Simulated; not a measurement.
**Two runs on LaSb**

System: LaSb (P4/mmm, 2 atoms in the cell).
Method of the first run: DFT, PBE, plane waves, PAW, no spin polarisation.

The structure was made by a generator, so it may or may not be a known phase. Text and figures count atoms from 1; the logs count them from 0 in places.

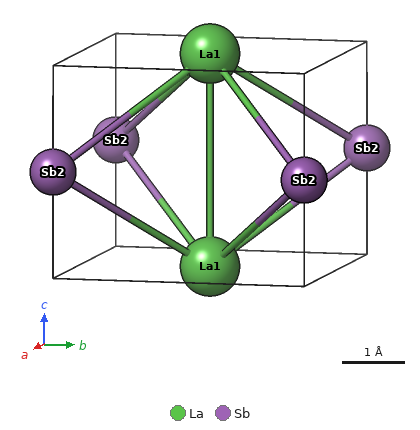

**Figure 1.** The structure (ball-and-stick view of the cell of the calculation, seen slightly off an axis; atoms are numbered from 1 in the order of the input). An atom can appear more than once, as a periodic image.

### Input file, the first run
```yaml
crystal:
  lattice:
    - [4.1861148484, 0.0, 0.0]
    - [0.0, 4.1861148484, 0.0]
    - [0.0, 0.0, 3.4706196616]
  atoms:
    - { symbol: La, position: [0.5, 0.5, 0.0] }
    - { symbol: Sb, position: [0.0, 0.0, 0.5] }
basis:
  ecutwfc: 420
kpoints:
  mp_grid: { grid: [14, 14, 16] }
hamiltonian:
  xc: pbe
scf:
  occupations: { method: gaussian, width: 0.1 }
  n_extra_bands: 4
output:
  forces: true
  eigenvalues: true
  stress: true
```

Launched with:
```bash
dft run input.yaml --threads 1 --pin off --max-ram 2560MiB --backend cpu --events-out ev --progress --plain --runs-dir out
```

Hardware: 1 thread of Arm Neoverse N1, 60 GiB of memory available, shared host.

### Output, shortened to warnings, some set-up lines, iterations and results (the first run)
```
Basis set: ecut = 420 eV, 1163 PW (Γ), exchange–correlation on 60×60×48 points (8 copies of the dense FFT grid, shifted against one another)
Symmetry: 16 space group operations
k-points: 324 of 3136
Initial density: superposition of atomic densities (neutral atoms: chi_scale 0, normalization atom), corrected by the library's trained network
[...]
SCF iter   1: F=—  HF=-12736.685601 eV  |F-HF|=—  |Δ(HF+E_count)|=         —  Δρ=3.94e-3  dr2=1.44e-2  ethr=1.77e-3  ⟨swp⟩=4.7  Hψ=24002  notcnv=0
SCF iter   2: F=—  HF=-12736.684097 eV  |F-HF|=—  |Δ(HF+E_count)|=   1.50e-3  Δρ=2.48e-3  dr2=5.17e-3  ethr=5.55e-5  ⟨swp⟩=2.4  Hψ=11907  notcnv=0
SCF iter   3: F=—  HF=-12736.684285 eV  |F-HF|=—  |Δ(HF+E_count)|=   1.88e-4  Δρ=7.32e-4  dr2=3.89e-4  ethr=1.99e-5  ⟨swp⟩=2.8  Hψ=10210  notcnv=0
SCF iter   4: F=—  HF=-12736.684238 eV  |F-HF|=—  |Δ(HF+E_count)|=   4.69e-5  Δρ=3.18e-4  dr2=5.26e-5  ethr=1.49e-6  ⟨swp⟩=2.4  Hψ=8688  notcnv=0
SCF iter   5: F=—  HF=-12736.684273 eV  |F-HF|=—  |Δ(HF+E_count)|=   3.53e-5  Δρ=9.60e-5  dr2=6.07e-6  ethr=2.02e-7  ⟨swp⟩=2.0  Hψ=9455  notcnv=0
SCF iter   6: F=—  HF=-12736.684272 eV  |F-HF|=—  |Δ(HF+E_count)|=   1.54e-6  Δρ=2.11e-5  dr2=3.86e-7  ethr=2.33e-8  ⟨swp⟩=2.0  Hψ=9428  notcnv=0
SCF iter   7: F=-12736.684272 eV  HF=-12736.684272 eV  |F-HF|=1.09e-8  |Δ(HF+E_count)|=   1.15e-7  Δρ=6.35e-6  dr2=1.31e-8  ethr=3.85e-10  ⟨swp⟩=6.4  Hψ=27695  notcnv=0
SCF 1 converged in 7 iterations: F = -12736.684272 eV  dr2 = 1.31e-8
SCF converged after 7 iterations
Free energy (F): -12736.684272 eV
Harris-Foulkes:  -12736.684272 eV  (|F-HF|=1.09e-8)
Internal energy: -12736.681002 eV  (E = F + TS)
E sigma→0 (E₀):  -12736.682637 eV
Entropy (-TS):   -0.003270 eV (-1.635 meV/atom)
Fermi energy:    11.975212 eV
--- Per-component energies (eV) ---
  E_band       = -169.674712
  E_kinetic    = 400.403253
  E_local      = -1869.305743  (includes V_loc(G=0)·N_el)
  E_nonlocal   = 458.845704
  E_hartree    = 822.920163
  E_xc         = -278.431696
  E_vxc        = -244.817832  (∫ρ·V_xc dr)
  E_paw        = -9993.356330  (= ΣΔE_a)
  E_vpaw       = -560.644998  (= ΣTr[D̂ρ^β])
  E_aug_tail   = -0.000002  (compensation charges beyond the density's cutoff)
  E_ewald      = -2277.756351
  E_smearing   = -0.003270  (= −TS)
  E_closure    = 0.000000  (closes the sum)
  Σ components = -12736.684272   (vs F -12736.684272, Δ=0.00e0)
--- Forces (eV/Å), atoms counted from 1 ---
  atom   1  La     0.00000000     0.00000000     0.00000000
  atom   2  Sb    -0.00000000     0.00000000     0.00000000
  max |Σ_I F_I| component: 1.58e-30 eV/Å
--- Stress (GPa, compression-positive) ---
       -0.003065       0.000000       0.000000
        0.000000      -0.003065       0.000000
        0.000000       0.000000      -0.031763
  P = ⅓ Tr σ = -0.0126 GPa (-0.126 kbar)
```

The input of the second run differs as follows (lines with − go, lines with + come):
```diff
-    - { symbol: La, position: [0.5, 0.5, 0.0] }
-    - { symbol: Sb, position: [0.0, 0.0, 0.5] }
+    - { symbol: La, position: [0.5, 0.5, 0.0], spin: 1.0 }
+    - { symbol: Sb, position: [0.0, 0.0, 0.5], spin: 1.0 }
+  dispersion: d4
-  n_extra_bands: 4
+magnetization:
+  spin_polarized: true
```

How does the second run compare with the first run?

The total energies belong to different models, so their difference says nothing on which is more stable or more accurate. The pressure goes from −0.01 to −2.28 GPa. With spin allowed, the absolute moment of the cell comes to 0.00 μB. The SCF takes 12 iterations against 7. On the same kind of shared host the second run took about 2.9 times as long. The two runs start from different initial densities, which also moves the count.

### Output, shortened to warnings, some set-up lines, iterations and results (the second run)
```
WARN: the starting moments were not kept: the SCF closed with an absolute magnetisation of 4.4e-6 μB, where they sum to 2 μB in size (2 sites). That is at most 0.1 of that sum. Measured as dr2_m measures the in/out step, that magnetisation stands 2.4e-12 eV from none, at or under the dr2_threshold of 1.0e-7 eV: it is no larger than a step whose dr2_m would equal this threshold. The system may …
Basis set: ecut = 420 eV, 1163 PW (Γ), exchange–correlation on 60×60×48 points (8 copies of the dense FFT grid, shifted against one another)
Symmetry: 16 space group operations
k-points: 324 of 3136
Initial density: superposition of atomic densities (chi_scale 0.1, normalization cell, long waves kept (reshape's long-wave potential 0.00 eV rms))
[...]
SCF iter   1: F=—  HF=-12738.140604 eV  |F-HF|=—  |Δ(HF+E_count)|=         —  Δρ=2.78e-2 (↑2.73e-2 ↓2.78e-2)  dr2=3.75e0  dr2_m=1.45e-1  M=0.266 μB ∫|m|=0.279 μB  β_m=0.30  …
SCF iter   2: F=—  HF=-12737.767129 eV  |F-HF|=—  |Δ(HF+E_count)|=   3.73e-1  Δρ=1.94e-2 (↑1.94e-2 ↓1.89e-2)  dr2=1.54e0  dr2_m=8.30e-2  M=0.162 μB ∫|m|=0.179 μB  β_m=0.54  …
SCF iter   3: F=—  HF=-12737.515570 eV  |F-HF|=—  |Δ(HF+E_count)|=   2.52e-1  Δρ=4.81e-3 (↑4.79e-3 ↓4.81e-3)  dr2=1.04e-1  dr2_m=3.40e-3  M=0.058 μB ∫|m|=0.064 μB  β_m=0.59  …
SCF iter   4: F=—  HF=-12737.544126 eV  |F-HF|=—  |Δ(HF+E_count)|=   2.86e-2  Δρ=1.50e-3 (↑1.50e-3 ↓1.16e-3)  dr2=4.24e-3  dr2_m=1.32e-4  M=0.013 μB ∫|m|=0.023 μB  β_m=0.73  …
SCF iter   5: F=—  HF=-12737.561814 eV  |F-HF|=—  |Δ(HF+E_count)|=   1.77e-2  Δρ=7.05e-4 (↑7.05e-4 ↓5.53e-4)  dr2=1.33e-3  dr2_m=1.39e-5  M=0.006 μB ∫|m|=0.012 μB  β_m=0.86  …
SCF iter   6: F=—  HF=-12737.562313 eV  |F-HF|=—  |Δ(HF+E_count)|=   4.99e-4  Δρ=1.58e-4 (↑1.54e-4 ↓1.58e-4)  dr2=4.98e-5  dr2_m=1.70e-6  M=0.001 μB ∫|m|=0.003 μB  β_m=0.93  …
SCF iter   7: F=—  HF=-12737.562482 eV  |F-HF|=—  |Δ(HF+E_count)|=   1.69e-4  Δρ=5.16e-5 (↑4.46e-5 ↓5.16e-5)  dr2=4.62e-6  dr2_m=1.51e-7  M=0.000 μB ∫|m|=0.001 μB  β_m=0.97  …
SCF iter   8: F=—  HF=-12737.562483 eV  |F-HF|=—  |Δ(HF+E_count)|=   8.95e-7  Δρ=9.16e-6 (↑7.59e-6 ↓9.16e-6)  dr2=8.58e-8  dr2_m=1.80e-8  M=0.000 μB ∫|m|=0.000 μB  β_m=0.98  …
SCF iter   9: F=—  HF=-12737.562483 eV  |F-HF|=—  |Δ(HF+E_count)|=   1.27e-7  Δρ=2.58e-6 (↑2.58e-6 ↓2.42e-6)  dr2=6.77e-9  dr2_m=1.63e-9  M=0.000 μB ∫|m|=0.000 μB  β_m=0.99  …
SCF iter  10: F=—  HF=-12737.562483 eV  |F-HF|=—  |Δ(HF+E_count)|=   9.08e-9  Δρ=7.92e-7 (↑6.15e-7 ↓7.92e-7)  dr2=5.52e-10  dr2_m=1.23e-10  M=0.000 μB ∫|m|=0.000 μB  β_m=1.00 …
SCF iter  11: F=—  HF=-12737.562483 eV  |F-HF|=—  |Δ(HF+E_count)|=  4.27e-10  Δρ=2.39e-7 (↑2.39e-7 ↓2.19e-7)  dr2=1.30e-11  dr2_m=2.63e-11  M=0.000 μB ∫|m|=0.000 μB  β_m=1.00 …
SCF iter  12: F=-12737.562483 eV  HF=-12737.562483 eV  |F-HF|=3.64e-12  |Δ(HF+E_count)|=  1.89e-10  Δρ=6.66e-8 (↑6.66e-8 ↓5.48e-8)  dr2=1.61e-12  dr2_m=1.72e-12  M=0.000 μB …
SCF 1 converged in 12 iterations: F = -12737.562483 eV  dr2 = 1.61e-12
the search or the solves at the SCF's close seem to have found levels that the self-consistency loop had missed (the run counts 6). By its estimate they hold under 1e-12 electrons; where the run keeps them, the occupations were computed again with them
WARN: the starting moments were not kept: the SCF closed with an absolute magnetisation of 4.4e-6 μB, where they sum to 2 μB in size (2 sites). That is at most 0.1 of that sum. Measured as dr2_m measures the in/out step, that magnetisation stands 2.4e-12 eV from none, at or under the dr2_threshold …
SCF converged after 12 iterations
Magnetization: 0.0000 μB (13.0000 up, 13.0000 down)
Absolute magnetization: 0.0000 μB (∫|ρ↑−ρ↓|, with the PAW one-centre terms)
Spin contamination: 0.0000 ħ² per cell (⟨S²⟩ above its minimum at these occupations)
Per-site moments (μB) at R_I (Å): [(1.8782659928075146e-6, 1.4153667258477076), (-8.887444475989748e-7, 1.4153667258477076)]
Free energy (F): -12737.562483 eV
Harris-Foulkes:  -12737.562483 eV  (|F-HF|=3.64e-12)
Internal energy: -12737.559214 eV  (E = F + TS)
E sigma→0 (E₀):  -12737.560848 eV
Entropy (-TS):   -0.003270 eV (-1.635 meV/atom)
Fermi energy:    11.975205 eV
--- Per-component energies (eV) ---
  E_band       = -169.676860
  E_kinetic    = 400.402761
[...]
```

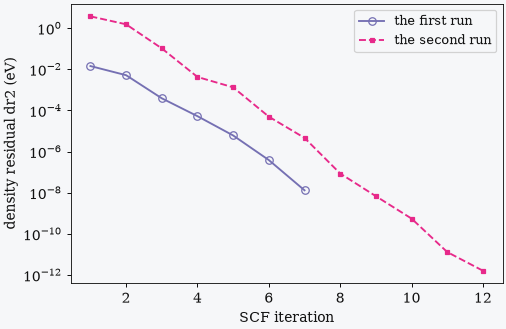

**Figure 2.** Convergence of the two runs: density residual dr2 against the SCF iteration. The first run takes 7 iterations in all, and the second run takes 12.

### The two runs side by side

| quantity | the first run | the second run |
| --- | --- | --- |
| outcome | converged | converged |
| free energy per atom (eV) | −6368.3421 | −6368.7812 |
| energy per atom, smearing taken to zero (eV) | −6368.3413 | −6368.7804 |
| gap on the mesh (eV) | 0.00 | 0.00 |
| pressure (GPa) | −0.01 | −2.28 |
| largest force (eV/Å) | 0.000 | 0.000 |
| SCF iterations | 7 | 12 |
| irreducible k-points | 324 | 324 |
| plane waves at Γ | 1163 | 1163 |
| net moment of the cell (μB) | – | 0.00 |
| absolute moment of the cell (μB) | – | 0.00 |
| wall time (shared host) | 42 s | 2 min |

For the second run: Warnings: starting moments were lost or changed.
